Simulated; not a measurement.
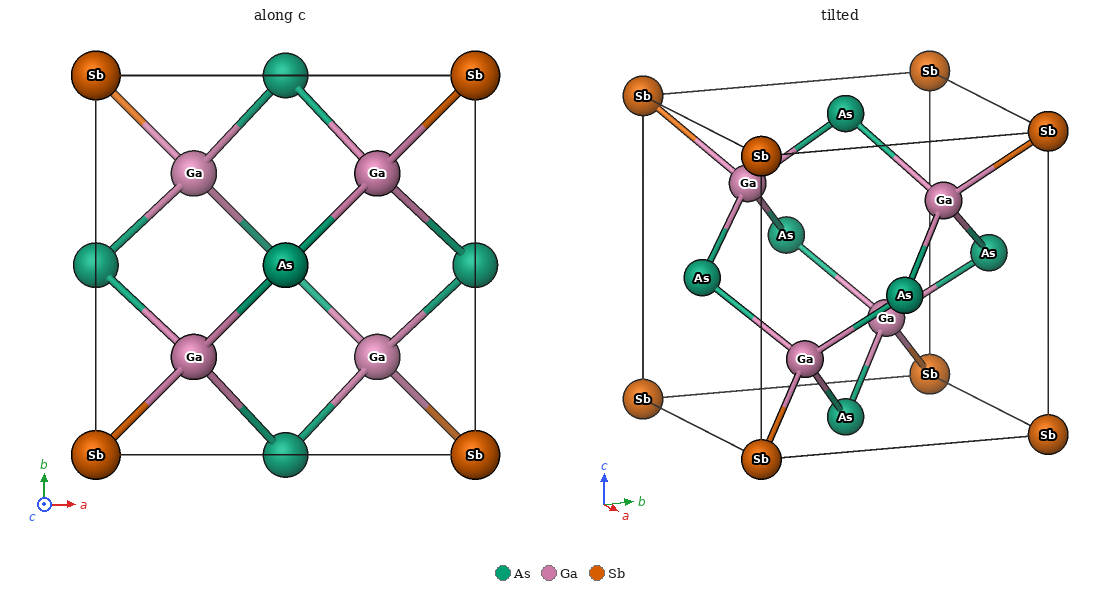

An orthographic ball-and-stick view of the structure, along the c axis and slightly off an axis. Atoms at the boundary of the conventional unit cell (the box) are drawn once for each face, edge or corner they touch.

Ga$_{4}$SbAs$_{3}$, space group P-43m (No. 215), a = 5.79 Å, b = 5.79 Å, c = 5.79 Å, α = 90.00°, β = 90.00°, γ = 90.00°.

The calculation: difference of finished runs, DFT, r2SCAN, plane waves, PAW, with a cutoff energy of 500 eV.

> Predict the gap.

A semiconductor at this level, with a gap of 0.43 eV.

Its origin is a structure type filled with these elements by a generator (whether the compound takes this form wasn't checked). Earlier steps of the study may have refined or changed the cell and positions. It went into a calculation with the program.
